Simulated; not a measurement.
System: CuO, space group P4/mmm (No. 123), 2 atoms in the cell.

```
Cu O
1.0
     2.55255    0.00000    0.00000
     0.00000    2.55255    0.00000
     0.00000    0.00000    2.65465
Cu O
1 1
Direct
  0.00000 0.00000 0.00000
  0.50000 0.50000 0.50000
```

Method: PBE, built-in PAW, no spin polarisation, no spin-orbit coupling, 9×9×8 k mesh, 420 eV cutoff, Fermi-Dirac smearing of 0.05 eV.

What will the band structure look like? The path is Γ–X–M–Γ–Z–R–A–Z|X–R|M–A.

A metal: 3 bands cross the Fermi level along this path. Bands cross the Fermi level on Γ–X, X–M, Γ–Z, Z–R, R–A, A–Z, X–R and M–A, and not on M–Γ. At Γ the nearest levels lie 1.61 eV below and 0.97 eV above the Fermi level.

An odd number of electrons without spin polarisation forces a metal; a magnetic or distorted state may lie lower. The run has no spin polarisation, though such a crystal can be magnetic. Semilocal functionals often make such compounds metallic where correlation or magnetic order opens a gap, which also shifts bond lengths. The k mesh is thin for a metal, so its Fermi level is uncertain by some hundredths of an eV. The cell is under a strain of +4 % (uniaxial). The cell is at 11 GPa in this functional. Most measured crystals of this composition in the Crystallography Open Database have another space group (No. 15). The cell was built from a pattern and not relaxed, so its bond lengths can be off.

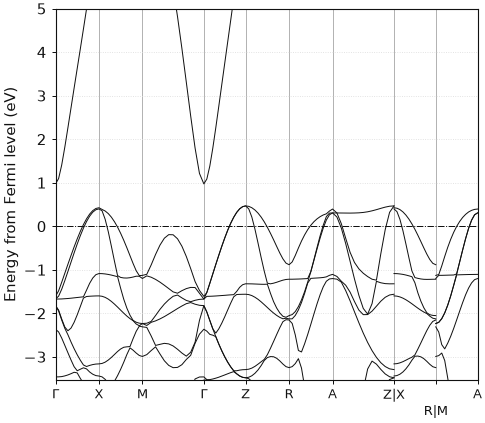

Band structure. Energies are counted from the Fermi level.

Time and hardware: the PBE band structure behind this (2 atoms in its input) needed 1.6 s (wall time) on 2 threads of Arm Neoverse V1, with a peak memory of 0.28 GiB. Launch command: `dft run input.yaml --threads 2 --pin off --max-ram 5632MiB --backend cpu --events-out ev --progress --plain --runs-dir out`. The host was shared, and the program was a development build.
